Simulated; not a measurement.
```
CELL_PARAMETERS angstrom
3.91062 -3.91224 -0.00166
3.90812 3.90970 0.00006
-0.00072 0.00076 3.90713
ATOMIC_POSITIONS crystal
Sr 0.98285 0.00000 0.99816
Sr 0.48285 0.50000 0.99816
Ti 0.98507 0.49988 0.49663
Ti 0.48507 0.99988 0.49663
O 0.72417 0.25051 0.50383
O 0.22417 0.75051 0.50383
O 0.22418 0.25068 0.50379
O 0.72418 0.75068 0.50379
O 0.47415 0.00056 0.00389
O 0.97415 0.50056 0.00389
```

Space group Cm (the run itself found P1); a generated structure, not necessarily the stable one; the program warned that no starting moments were given; spin-polarised, but the moments vanished.

All numbers below come from DFT, PAW plane waves, r2SCAN.

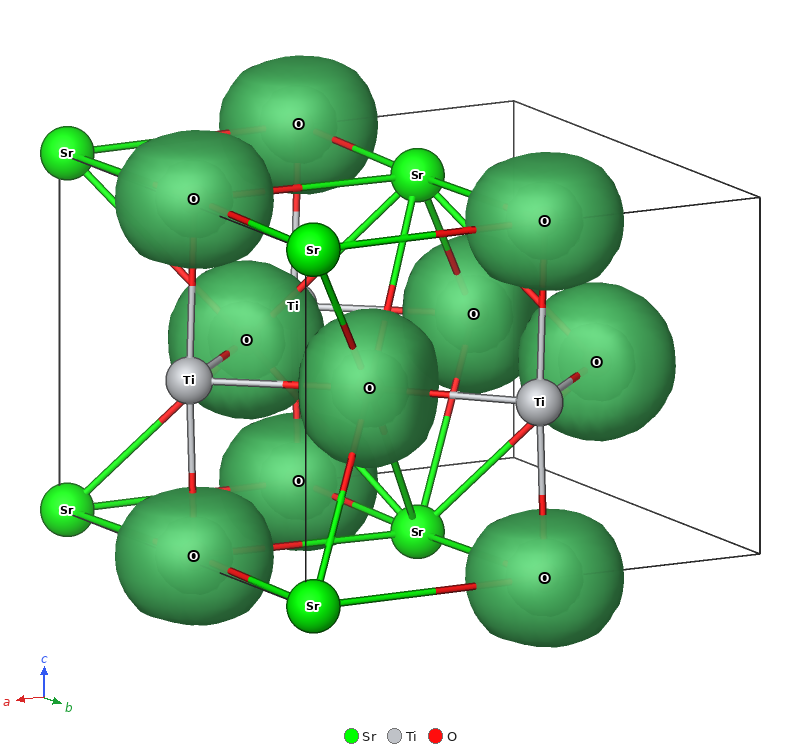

SrTiO3. Isosurface of the electron localisation function at 0.75 (green), seen at an oblique angle. Only the valence region is drawn (cores and ρ < 0.01 e/Å³ removed). Sticks mark near contacts.

### Where are the electrons localised?

At this value the surface marks out six regions wrapped around O (the valence shell of each), counted in one cell of 10 atoms. Any copies at cell faces, edges or corners count once.

Values along some short contacts:
Ti–O (1.91 Å): the ELF peaks at about 0.80 in the valence shell of O, 0.6 Å from its nucleus, and is about 0.20 at the midpoint; no localised pair shows between them. Sr–O (2.72 Å): the ELF is about 0.05 at the midpoint: a largely ionic contact.

The run behind this (5 atoms in its input) needed 2.1 min of wall time on 2 threads of Arm Neoverse V1, with a peak memory of 0.54 GiB. Command: `dft run input.yaml --threads 2 --pin off --max-ram 4096MiB --backend cpu --events-out ev --progress --plain --runs-dir out`. The host was shared, and the program was a development build.
